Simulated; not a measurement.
# TiSi16: molecular dynamics (part 1 of 2)

- system: TiSi16 (defect cell, 17 atoms in the cell)
- method: DFT PBE-D3(BJ), scalar-relativistic, plane waves, PAW, PAW set soft_1, no spin polarisation

One setting was made poor on purpose. It belongs to a series of runs on one base structure; here: dynamics from the last frame of the run before.

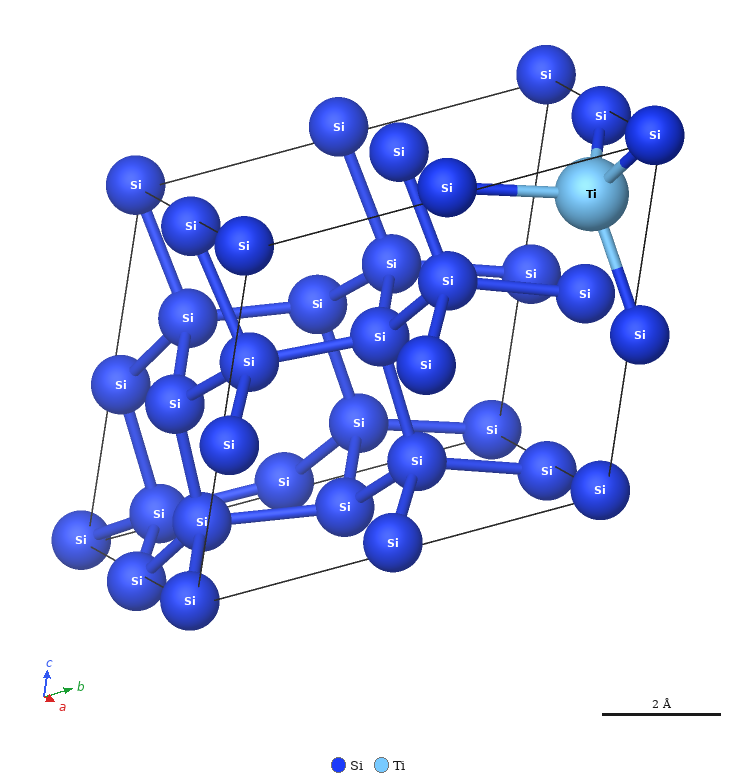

Figure 1. The structure as given in the input (ball-and-stick view of the cell of the calculation, seen slightly off an axis). An atom can appear more than once, as a periodic image.

### Results in brief

```json
{"quantity": "outcome", "value": "finished"}
{"quantity": "mean temperature over the second half", "value": "835 K"}
{"quantity": "trajectory", "value": "200 steps, 400 fs"}
{"quantity": "ensemble", "value": "nvt_nose_hoover"}
{"quantity": "temperature in the input", "value": "840.0 K"}
{"quantity": "time step", "value": "2 fs"}
{"quantity": "electrons treated", "value": "76"}
{"quantity": "potential energy (free energy of the electrons) (last step)", "value": "−12673.8718 eV"}
{"quantity": "Fermi energy (last step)", "value": "7.489 eV"}
{"quantity": "largest force (length of the vector) (last step)", "value": "3.125 eV/Å"}
{"quantity": "hardware", "value": "1 thread of Intel Xeon @ 2.50GHz (Skylake/Cascade Lake), 189 GiB of memory available, shared host"}
{"quantity": "wall time", "value": "30 min"}
{"quantity": "peak memory", "value": "0.78 GiB"}
```

### Notes

A deliberately poor setting: short tau. The input asks for low accuracy. The k-point mesh may be coarse for a cell of this size, so the results may not be converged. So short a trajectory is not equilibrated.

### The input
```yaml
accuracy: low
crystal:
  lattice:
    - [0.0, 5.43, 5.43]
    - [5.43, 0.0, 5.43]
    - [5.43, 5.43, 0.0]
  atoms:
    - { symbol: Si, position: [-0.02742061, -0.00819168, 0.01074928] }
    - { symbol: Si, position: [0.14112962, 0.128643, 0.07197131] }
    - { symbol: Si, position: [0.03773173, 0.01198016, 0.45359226] }
    - { symbol: Si, position: [0.14094308, 0.12618155, 0.62258215] }
    - { symbol: Si, position: [-0.00046667, 0.47685006, 0.02857218] }
    - { symbol: Si, position: [0.09639856, 0.61410399, 0.16776725] }
    - { symbol: Si, position: [0.00465008, 0.49079668, 0.52477329] }
    - { symbol: Si, position: [0.13564357, 0.62391926, 0.61985788] }
    - { symbol: Si, position: [0.48583942, -0.00551497, -0.01819118] }
    - { symbol: Si, position: [0.58711954, 0.10734446, 0.1313882] }
    - { symbol: Si, position: [0.51558967, 0.01404462, 0.4798542] }
    - { symbol: Si, position: [0.65209605, 0.1460186, 0.58052597] }
    - { symbol: Si, position: [0.48768965, 0.49390853, 0.03547904] }
    - { symbol: Si, position: [0.62202896, 0.61961564, 0.14822312] }
    - { symbol: Si, position: [0.51007875, 0.50988355, 0.51474772] }
    - { symbol: Si, position: [0.63067792, 0.62512176, 0.65649845] }
    - { symbol: Ti, position: [0.8627498, 0.88738515, 0.85908166] }
basis:
  ecutwfc: 420.0
kpoints:
  mp_grid: { grid: [2, 2, 2] }
hamiltonian:
  xc: pbe
  dispersion: d3bj
  pseudopotentials: { kind: paw, paw: { folder: soft_1 } }
scf:
  occupations: { method: fermi_dirac, width: 0.05 }
  lower_state_search: "off"
  max_iter: 62
md:
  timestep: 2
  n_steps: 200
  ensemble: nvt_nose_hoover
  temperature: 840.0
  initial_velocities: maxwell_boltzmann
  seed: 779345
  nose_hoover: { tau: 10.0, chain_length: 1 }
```

Command:
```bash
dft run input.yaml --threads 1 --pin off --max-ram 3072MiB --backend cpu --events-out ev --progress --plain --runs-dir out
```

### The program's output
```
Warning: md: disabling space-group detection — thermal motion breaks the input geometry's symmetry, so no spatial operation reduces the k-mesh or symmetrises the density; time reversal is kept, so that k and −k are solved as one point where they differ and the mesh holds both, and exact exchange and, on two spinor components, a DFT+U term hold to it where the run has them: on two components no moment then forms, and a state that bears one, which a typed moment (crystal.atoms[].spin; refused beside efield: under a hybrid functional) reaches, can lie lower, under hf by electronvolts; crystal.symmetry.detect: false (a key that needs symmetry detection or time reversal refuses this as the deck is read) with time_reversal: false beside it drops time reversal too
Engine: dft, x86_64-unknown-linux-gnu
Pseudopotentials: kind: paw
Pseudopotential: Si, paw, valence charge 4, recommended cutoff 420 eV (normal), [file]
Pseudopotential: Ti, paw, valence charge 12, recommended cutoff 420 eV (normal), [file]
Functional definition: PBE
  parameter kappa = 0.804
  parameter beta = 0.06672455060314922
  exchange = pbe_x(kappa = kappa, mu = beta*pi^2/3)
  correlation = pbe_c(beta = beta)
Crystal: 17 atoms, lattice volume = 320.206 Å³
Basis set: ecut = 420 eV, 6231 PW (Γ), exchange–correlation on 108×108×108 points (8 copies of the dense FFT grid, shifted against one another)
Bands: 55, of which v1, the nominal top of the filled ones, is band 38 counted from 1 (37 counted from 0)
Symmetry: 1 space group operations
k-points: 8
Non-local potential: Si, projectors of the file, l = 0: 2, l = 1: 2, l = 2: 1
Non-local potential: Ti, projectors of the file, l = 0: 3, l = 1: 2, l = 2: 3, l = 3: 1
PAW form: soft (Blöchl's): semilocal exchange-correlation on the pseudo side does not see the compensation charge
PAW one-centre angular grid: Si, 110 points (default); XC on 64 Gauss nodes
PAW one-centre angular grid: Ti, 590 points (default); XC on 64 Gauss nodes
Initial density: superposition of atomic densities (chi_scale 0.1, normalization cell, long waves kept (reshape's long-wave potential 0.02 eV rms))
Initial wavefunctions: pseudopotential atomic-orbital guess
Functional: x = pbe(κ = 0.804, μ = 0.2195149727645171), c = pbe(β = 0.06672455060314922)
SCF iter   1: F=—  HF=-12681.062639 eV  |F-HF|=—  |Δ(HF+E_count)|=         —  Δρ=9.22e-2  dr2=7.12e1  ethr=3.10e-3  ⟨swp⟩=7.5  Hψ=2280  notcnv=0  defer=29
preconditioner: auto → Kerker (q_TF=auto, 2.147 Å⁻¹)  [metal: Δε(μ)=0.071 eV  Ē_g=7.453 eV  σ=0.050 eV  W_gap=0.31  n_scr=58 (ndim 8)  ℏωp=17.1 eV  f_vac=0.000  D(μ)=7.83/eV (n_scr^D=58)]
SCF iter   2: F=—  HF=-12677.004966 eV  |F-HF|=—  |Δ(HF+E_count)|=    4.06e0  Δρ=4.48e-2  dr2=1.84e1  ethr=3.10e-3  ⟨swp⟩=4.0  Hψ=933  notcnv=0  defer=46
SCF iter   3: F=—  HF=-12675.084287 eV  |F-HF|=—  |Δ(HF+E_count)|=    1.92e0  Δρ=9.91e-3  dr2=7.68e-1  ethr=3.10e-3  ⟨swp⟩=3.1  Hψ=780  notcnv=0  defer=46
SCF iter   4: F=—  HF=-12675.025260 eV  |F-HF|=—  |Δ(HF+E_count)|=   5.90e-2  Δρ=3.32e-3  dr2=7.71e-2  ethr=1.01e-3  ⟨swp⟩=3.0  Hψ=600  notcnv=0  defer=44
SCF iter   5: F=—  HF=-12675.027852 eV  |F-HF|=—  |Δ(HF+E_count)|=   2.59e-3  Δρ=7.28e-4  dr2=3.20e-3  ethr=1.01e-4  ⟨swp⟩=3.1  Hψ=704  notcnv=0  defer=44
SCF iter   6: F=—  HF=-12675.028405 eV  |F-HF|=—  |Δ(HF+E_count)|=   5.53e-4  Δρ=2.62e-4  dr2=4.06e-4  ethr=4.20e-6  ⟨swp⟩=2.4  Hψ=631  notcnv=0  defer=44
SCF iter   7: F=—  HF=-12675.028436 eV  |F-HF|=—  |Δ(HF+E_count)|=   3.04e-5  Δρ=9.18e-5  dr2=4.38e-5  ethr=5.34e-7  ⟨swp⟩=2.6  Hψ=695  notcnv=0  defer=44
SCF iter   8: F=—  HF=-12675.028445 eV  |F-HF|=—  |Δ(HF+E_count)|=   9.24e-6  Δρ=2.28e-5  dr2=3.50e-6  ethr=5.76e-8  ⟨swp⟩=2.0  Hψ=695  notcnv=0  defer=44
SCF iter   9: F=—  HF=-12675.028402 eV  |F-HF|=—  |Δ(HF+E_count)|=   4.25e-5  Δρ=5.48e-6  dr2=1.44e-7  ethr=4.60e-9  ⟨swp⟩=2.9  Hψ=749  notcnv=0  defer=44
SCF iter  10: F=—  HF=-12675.028402 eV  |F-HF|=—  |Δ(HF+E_count)|=   4.82e-8  Δρ=2.04e-6  dr2=1.75e-8  ethr=2.24e-11  ⟨swp⟩=5.0  Hψ=1517  notcnv=0
SCF iter  11: F=-12675.028402 eV  HF=-12675.028402 eV  |F-HF|=1.06e-10  |Δ(HF+E_count)|=   3.12e-9  Δρ=5.70e-7  dr2=1.84e-9  ethr=2.24e-11  ⟨swp⟩=4.0  Hψ=1297  notcnv=0
SCF 1 converged in 11 iterations: F = -12675.028402 eV  dr2 = 1.84e-9
  greatest PAW one-centre occupation: 0.999 electrons in one spin orbital (limit 2), on the Ti atom at site 16 (counted from 0), in its partial waves of l = 0
md step     0: t =     0.00 fs  T =   840.0 K  F+E_penalty+E_count = -12675.02840243 eV  E_kin = 1.737254 eV  conserved = -12673.29114805 eV  (11 SCF iters)
Initial density: handed on by an earlier stage of this run
Initial wavefunctions: those handed on with the density
iter 1 solved again at ethr=1.98e-5 eV; its pass at ethr=3.10e-3 eV (dr2=1.50e-2 eV) is discarded
SCF iter   1: F=—  HF=-12675.037794 eV  |F-HF|=—  |Δ(HF+E_count)|=         —  Δρ=1.72e-3  dr2=1.70e-2  ethr=1.98e-5  ⟨swp⟩=4.1  Hψ=2472  notcnv=0
preconditioner: auto → Kerker (q_TF=auto, 2.147 Å⁻¹)  [metal: Δε(μ)=0.032 eV  Ē_g=7.474 eV  σ=0.050 eV  W_gap=0.16  n_scr=58 (ndim 8)  ℏωp=17.1 eV  f_vac=0.000  D(μ)=6.82/eV (n_scr^D=50)]
SCF iter   2: F=—  HF=-12675.034816 eV  |F-HF|=—  |Δ(HF+E_count)|=   2.98e-3  Δρ=9.62e-4  dr2=5.52e-3  ethr=1.98e-5  ⟨swp⟩=1.0  Hψ=440  notcnv=0
SCF iter   3: F=—  HF=-12675.033549 eV  |F-HF|=—  |Δ(HF+E_count)|=   1.27e-3  Δρ=9.93e-5  dr2=3.99e-5  ethr=7.27e-6  ⟨swp⟩=2.0  Hψ=601  notcnv=0
SCF iter   4: F=—  HF=-12675.033534 eV  |F-HF|=—  |Δ(HF+E_count)|=   1.46e-5  Δρ=2.87e-5  dr2=8.07e-6  ethr=5.25e-8  ⟨swp⟩=2.0  Hψ=724  notcnv=0
SCF iter   5: F=—  HF=-12675.033493 eV  |F-HF|=—  |Δ(HF+E_count)|=   4.13e-5  Δρ=8.77e-6  dr2=7.12e-7  ethr=1.06e-8  ⟨swp⟩=2.4  Hψ=679  notcnv=0
SCF iter   6: F=—  HF=-12675.033493 eV  |F-HF|=—  |Δ(HF+E_count)|=   7.68e-8  Δρ=2.48e-6  dr2=3.60e-8  ethr=9.37e-10  ⟨swp⟩=2.6  Hψ=748  notcnv=0
SCF iter   7: F=-12675.033493 eV  HF=-12675.033493 eV  |F-HF|=3.57e-10  |Δ(HF+E_count)|=   6.54e-9  Δρ=8.21e-7  dr2=2.74e-9  ethr=2.24e-11  ⟨swp⟩=4.9  Hψ=1374  notcnv=0
SCF 2 converged in 7 iterations: F = -12675.033493 eV  dr2 = 2.74e-9
md step     1: t =     2.00 fs  T =   842.2 K  F+E_penalty+E_count = -12675.03349313 eV  E_kin = 1.741707 eV  conserved = -12673.29174126 eV  (7 SCF iters, 3 dispersion substeps)
[... from here on the SCF iterations and repeated set-up lines of each step are left out, up to the last step ...]
md step     2: t =     4.00 fs  T =   832.2 K  F+E_penalty+E_count = -12675.01337034 eV  E_kin = 1.721209 eV  conserved = -12673.29196551 eV  (7 SCF iters, 3 dispersion substeps)
md step     3: t =     6.00 fs  T =   809.8 K  F+E_penalty+E_count = -12674.96530935 eV  E_kin = 1.674715 eV  conserved = -12673.29175539 eV  (7 SCF iters, 3 dispersion substeps)
md step     4: t =     8.00 fs  T =   778.0 K  F+E_penalty+E_count = -12674.89283358 eV  E_kin = 1.609012 eV  conserved = -12673.29119062 eV  (7 SCF iters, 3 dispersion substeps)
md step     5: t =    10.00 fs  T =   743.0 K  F+E_penalty+E_count = -12674.80448870 eV  E_kin = 1.536696 eV  conserved = -12673.29043865 eV  (5 SCF iters, 3 dispersion substeps)
md step     6: t =    12.00 fs  T =   712.0 K  F+E_penalty+E_count = -12674.71123306 eV  E_kin = 1.472606 eV  conserved = -12673.28970499 eV  (4 SCF iters, 3 dispersion substeps)
md step     7: t =    14.00 fs  T =   691.5 K  F+E_penalty+E_count = -12674.62333741 eV  E_kin = 1.430199 eV  conserved = -12673.28916696 eV  (4 SCF iters, 3 dispersion substeps)
md step     8: t =    16.00 fs  T =   686.1 K  F+E_penalty+E_count = -12674.54776864 eV  E_kin = 1.418946 eV  conserved = -12673.28890963 eV  (3 SCF iters, 3 dispersion substeps)
md step     9: t =    18.00 fs  T =   697.8 K  F+E_penalty+E_count = -12674.48688026 eV  E_kin = 1.443177 eV  conserved = -12673.28889454 eV  (4 SCF iters, 3 dispersion substeps)
md step    10: t =    20.00 fs  T =   726.4 K  F+E_penalty+E_count = -12674.43875465 eV  E_kin = 1.502265 eV  conserved = -12673.28898302 eV  (7 SCF iters, 3 dispersion substeps)
md step    11: t =    22.00 fs  T =   769.6 K  F+E_penalty+E_count = -12674.39888595 eV  E_kin = 1.591612 eV  conserved = -12673.28901091 eV  (4 SCF iters, 3 dispersion substeps)
md step    12: t =    24.00 fs  T =   823.8 K  F+E_penalty+E_count = -12674.36238846 eV  E_kin = 1.703817 eV  conserved = -12673.28886209 eV  (4 SCF iters, 3 dispersion substeps)
md step    13: t =    26.00 fs  T =   884.6 K  F+E_penalty+E_count = -12674.32588654 eV  E_kin = 1.829590 eV  conserved = -12673.28850324 eV  (4 SCF iters, 3 dispersion substeps)
md step    14: t =    28.00 fs  T =   946.9 K  F+E_penalty+E_count = -12674.28851689 eV  E_kin = 1.958260 eV  conserved = -12673.28799251 eV  (4 SCF iters, 3 dispersion substeps)
md step    15: t =    30.00 fs  T =  1004.8 K  F+E_penalty+E_count = -12674.25178881 eV  E_kin = 2.078022 eV  conserved = -12673.28744927 eV  (4 SCF iters, 3 dispersion substeps)
md step    16: t =    32.00 fs  T =  1052.3 K  F+E_penalty+E_count = -12674.21848666 eV  E_kin = 2.176355 eV  conserved = -12673.28699851 eV  (4 SCF iters, 3 dispersion substeps)
md step    17: t =    34.00 fs  T =  1083.6 K  F+E_penalty+E_count = -12674.19118569 eV  E_kin = 2.241141 eV  conserved = -12673.28673504 eV  (4 SCF iters, 3 dispersion substeps)
md step    18: t =    36.00 fs  T =  1094.0 K  F+E_penalty+E_count = -12674.17096543 eV  E_kin = 2.262655 eV  conserved = -12673.28670079 eV  (4 SCF iters, 3 dispersion substeps)
md step    19: t =    38.00 fs  T =  1081.2 K  F+E_penalty+E_count = -12674.15686127 eV  E_kin = 2.235995 eV  conserved = -12673.28686426 eV  (4 SCF iters, 3 dispersion substeps)
md step    20: t =    40.00 fs  T =  1045.9 K  F+E_penalty+E_count = -12674.14639054 eV  E_kin = 2.162986 eV  conserved = -12673.28714092 eV  (7 SCF iters, 3 dispersion substeps)
md step    21: t =    42.00 fs  T =   992.4 K  F+E_penalty+E_count = -12674.13678823 eV  E_kin = 2.052412 eV  conserved = -12673.28744318 eV  (4 SCF iters, 3 dispersion substeps)
md step    22: t =    44.00 fs  T =   927.4 K  F+E_penalty+E_count = -12674.12616598 eV  E_kin = 1.918098 eV  conserved = -12673.28770918 eV  (3 SCF iters, 3 dispersion substeps)
md step    23: t =    46.00 fs  T =   858.6 K  F+E_penalty+E_count = -12674.11408378 eV  E_kin = 1.775694 eV  conserved = -12673.28790345 eV  (4 SCF iters, 3 dispersion substeps)
md step    24: t =    48.00 fs  T =   792.8 K  F+E_penalty+E_count = -12674.10153563 eV  E_kin = 1.639650 eV  conserved = -12673.28801451 eV  (4 SCF iters, 3 dispersion substeps)
md step    25: t =    50.00 fs  T =   735.6 K  F+E_penalty+E_count = -12674.09057442 eV  E_kin = 1.521427 eV  conserved = -12673.28805218 eV  (4 SCF iters, 3 dispersion substeps)
md step    26: t =    52.00 fs  T =   691.0 K  F+E_penalty+E_count = -12674.08374468 eV  E_kin = 1.429010 eV  conserved = -12673.28804659 eV  (3 SCF iters, 3 dispersion substeps)
md step    27: t =    54.00 fs  T =   661.1 K  F+E_penalty+E_count = -12674.08342095 eV  E_kin = 1.367233 eV  conserved = -12673.28803723 eV  (3 SCF iters, 3 dispersion substeps)
md step    28: t =    56.00 fs  T =   647.1 K  F+E_penalty+E_count = -12674.09115903 eV  E_kin = 1.338345 eV  conserved = -12673.28806202 eV  (3 SCF iters, 3 dispersion substeps)
md step    29: t =    58.00 fs  T =   649.1 K  F+E_penalty+E_count = -12674.10716572 eV  E_kin = 1.342450 eV  conserved = -12673.28814722 eV  (4 SCF iters, 3 dispersion substeps)
md step    30: t =    60.00 fs  T =   666.1 K  F+E_penalty+E_count = -12674.12997212 eV  E_kin = 1.377672 eV  conserved = -12673.28830030 eV  (7 SCF iters, 3 dispersion substeps)
md step    31: t =    62.00 fs  T =   696.3 K  F+E_penalty+E_count = -12674.15633659 eV  E_kin = 1.440013 eV  conserved = -12673.28851131 eV  (4 SCF iters, 3 dispersion substeps)
md step    32: t =    64.00 fs  T =   736.4 K  F+E_penalty+E_count = -12674.18135610 eV  E_kin = 1.522982 eV  conserved = -12673.28875867 eV  (3 SCF iters, 3 dispersion substeps)
md step    33: t =    66.00 fs  T =   782.0 K  F+E_penalty+E_count = -12674.19878863 eV  E_kin = 1.617269 eV  conserved = -12673.28900300 eV  (4 SCF iters, 3 dispersion substeps)
md step    34: t =    68.00 fs  T =   827.3 K  F+E_penalty+E_count = -12674.20172722 eV  E_kin = 1.710975 eV  conserved = -12673.28917761 eV  (4 SCF iters, 3 dispersion substeps)
md step    35: t =    70.00 fs  T =   866.0 K  F+E_penalty+E_count = -12674.18378949 eV  E_kin = 1.790994 eV  conserved = -12673.28919616 eV  (4 SCF iters, 3 dispersion substeps)
md step    36: t =    72.00 fs  T =   892.4 K  F+E_penalty+E_count = -12674.14073789 eV  E_kin = 1.845686 eV  conserved = -12673.28898424 eV  (4 SCF iters, 3 dispersion substeps)
md step    37: t =    74.00 fs  T =   903.3 K  F+E_penalty+E_count = -12674.07201525 eV  E_kin = 1.868106 eV  conserved = -12673.28852052 eV  (4 SCF iters, 3 dispersion substeps)
md step    38: t =    76.00 fs  T =   898.5 K  F+E_penalty+E_count = -12673.98144482 eV  E_kin = 1.858279 eV  conserved = -12673.28785643 eV  (4 SCF iters, 3 dispersion substeps)
md step    39: t =    78.00 fs  T =   881.6 K  F+E_penalty+E_count = -12673.87663755 eV  E_kin = 1.823300 eV  conserved = -12673.28710057 eV  (4 SCF iters, 3 dispersion substeps)
md step    40: t =    80.00 fs  T =   858.3 K  F+E_penalty+E_count = -12673.76728200 eV  E_kin = 1.775124 eV  conserved = -12673.28637618 eV  (7 SCF iters, 3 dispersion substeps)
md step    41: t =    82.00 fs  T =   835.1 K  F+E_penalty+E_count = -12673.66304699 eV  E_kin = 1.727216 eV  conserved = -12673.28577483 eV  (4 SCF iters, 3 dispersion substeps)
md step    42: t =    84.00 fs  T =   817.9 K  F+E_penalty+E_count = -12673.57193327 eV  E_kin = 1.691574 eV  conserved = -12673.28533243 eV  (4 SCF iters, 3 dispersion substeps)
md step    43: t =    86.00 fs  T =   810.8 K  F+E_penalty+E_count = -12673.49948631 eV  E_kin = 1.676967 eV  conserved = -12673.28504005 eV  (4 SCF iters, 3 dispersion substeps)
md step    44: t =    88.00 fs  T =   816.4 K  F+E_penalty+E_count = -12673.44884064 eV  E_kin = 1.688433 eV  conserved = -12673.28485045 eV  (4 SCF iters, 3 dispersion substeps)
md step    45: t =    90.00 fs  T =   835.3 K  F+E_penalty+E_count = -12673.42140212 eV  E_kin = 1.727574 eV  conserved = -12673.28470668 eV  (4 SCF iters, 3 dispersion substeps)
md step    46: t =    92.00 fs  T =   866.9 K  F+E_penalty+E_count = -12673.41767559 eV  E_kin = 1.792957 eV  conserved = -12673.28459152 eV  (4 SCF iters, 3 dispersion substeps)
md step    47: t =    94.00 fs  T =   909.0 K  F+E_penalty+E_count = -12673.43759396 eV  E_kin = 1.879941 eV  conserved = -12673.28454484 eV  (4 SCF iters, 3 dispersion substeps)
md step    48: t =    96.00 fs  T =   957.3 K  F+E_penalty+E_count = -12673.48007541 eV  E_kin = 1.979874 eV  conserved = -12673.28463228 eV  (4 SCF iters, 3 dispersion substeps)
md step    49: t =    98.00 fs  T =  1005.5 K  F+E_penalty+E_count = -12673.54224073 eV  E_kin = 2.079506 eV  conserved = -12673.28488265 eV  (4 SCF iters, 3 dispersion substeps)
md step    50: t =   100.00 fs  T =  1045.4 K  F+E_penalty+E_count = -12673.61908880 eV  E_kin = 2.161974 eV  conserved = -12673.28527552 eV  (7 SCF iters, 3 dispersion substeps)
md step    51: t =   102.00 fs  T =  1068.6 K  F+E_penalty+E_count = -12673.70396163 eV  E_kin = 2.210003 eV  conserved = -12673.28577093 eV  (4 SCF iters, 3 dispersion substeps)
md step    52: t =   104.00 fs  T =  1068.8 K  F+E_penalty+E_count = -12673.78953876 eV  E_kin = 2.210539 eV  conserved = -12673.28632228 eV  (4 SCF iters, 3 dispersion substeps)
md step    53: t =   106.00 fs  T =  1043.9 K  F+E_penalty+E_count = -12673.86904097 eV  E_kin = 2.158849 eV  conserved = -12673.28687137 eV  (4 SCF iters, 3 dispersion substeps)
md step    54: t =   108.00 fs  T =   996.1 K  F+E_penalty+E_count = -12673.93743730 eV  E_kin = 2.060153 eV  conserved = -12673.28735273 eV  (4 SCF iters, 3 dispersion substeps)
md step    55: t =   110.00 fs  T =   932.2 K  F+E_penalty+E_count = -12673.99237124 eV  E_kin = 1.927976 eV  conserved = -12673.28770899 eV  (4 SCF iters, 3 dispersion substeps)
md step    56: t =   112.00 fs  T =   860.8 K  F+E_penalty+E_count = -12674.03451353 eV  E_kin = 1.780212 eV  conserved = -12673.28791127 eV  (4 SCF iters, 3 dispersion substeps)
md step    57: t =   114.00 fs  T =   790.5 K  F+E_penalty+E_count = -12674.06720639 eV  E_kin = 1.634808 eV  conserved = -12673.28797184 eV  (3 SCF iters, 3 dispersion substeps)
md step    58: t =   116.00 fs  T =   728.5 K  F+E_penalty+E_count = -12674.09551100 eV  E_kin = 1.506684 eV  conserved = -12673.28794148 eV  (4 SCF iters, 3 dispersion substeps)
md step    59: t =   118.00 fs  T =   680.0 K  F+E_penalty+E_count = -12674.12495630 eV  E_kin = 1.406384 eV  conserved = -12673.28789289 eV  (4 SCF iters, 3 dispersion substeps)
md step    60: t =   120.00 fs  T =   648.0 K  F+E_penalty+E_count = -12674.16032650 eV  E_kin = 1.340102 eV  conserved = -12673.28789324 eV  (7 SCF iters, 3 dispersion substeps)
```
